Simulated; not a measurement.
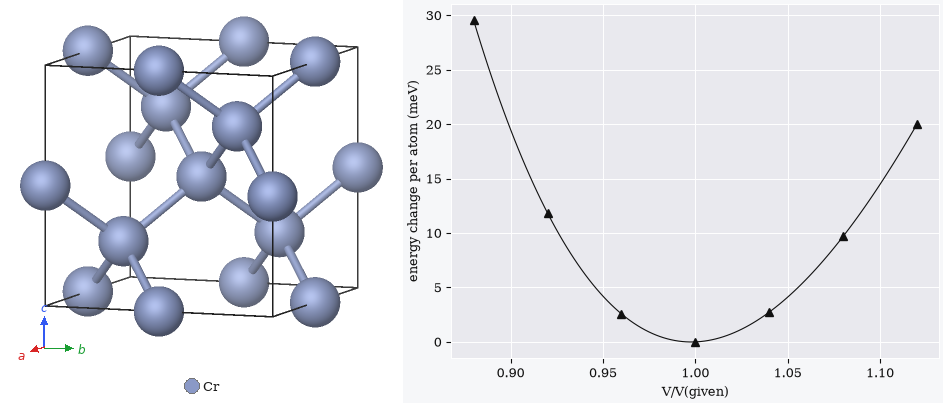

The figure shows the energy change per atom against V/V(given) for Cr, space group Fd-3m (No. 227). The conventional cell is drawn beside the plot.

Starting cell:
```cif
data_structure
_symmetry_space_group_name_H-M 'P 1'
_symmetry_Int_Tables_number 1
_cell_length_a 3.9680
_cell_length_b 3.9680
_cell_length_c 3.9680
_cell_angle_alpha 60.000
_cell_angle_beta 60.000
_cell_angle_gamma 60.000
_cell_volume 44.18
loop_
_atom_site_label
_atom_site_type_symbol
_atom_site_fract_x
_atom_site_fract_y
_atom_site_fract_z
_atom_site_occupancy
Cr1 Cr 0.12500 0.12500 0.12500 1
Cr2 Cr 0.87500 0.87500 0.87500 1
```

Method: plane-wave DFT, scalar-relativistic PAW made under PBE with cores redone for the functional, no dispersion; the given relaxed cell is scaled uniformly, energy at zero smearing counts from the unscaled cell, pressure at the given Fermi-Dirac smearing is positive in compression. Level: RPBE, spin-polarised. The state reached is antiferromagnetic.

- wave cutoff: 420 eV
- smearing width: 0.05 eV
- k mesh: 11×11×11

V(given) is 22.09 Å³/atom.

This calculation gives: equilibrium volume 22.04 Å³/atom and bulk modulus 24.2 GPa.

Now the level changes from RPBE to PBEsol, each curve being scaled from that level's own relaxed cell. The second calculation uses k mesh 12×12×12. What happens?

The equilibrium volume falls from 22.04 to 17.55 Å³/atom (−20 %) and the bulk modulus rises from 24.2 to 51.7 GPa (+114 %).

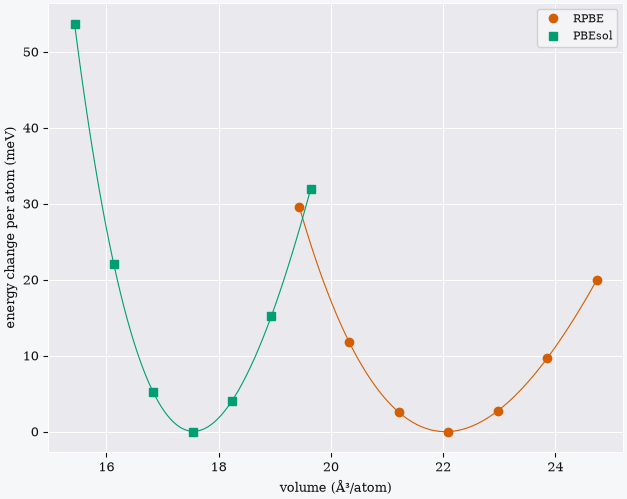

The two results together.

For both, limits of the calculation: search for a lower magnetic state is off.

V0 and the bulk modulus come from third-order Birch–Murnaghan fits.

Wall time of the runs with 2 atoms in the input: RPBE equation of state (7 runs), 5.4 to 11 s each on 2 threads of Arm Neoverse V2; PBEsol equation of state (7 runs), 6.7 to 10 s each on 2 threads (processor not recorded). This isn't a like-for-like benchmark. Some hosts were shared with other jobs. The program was a development build.
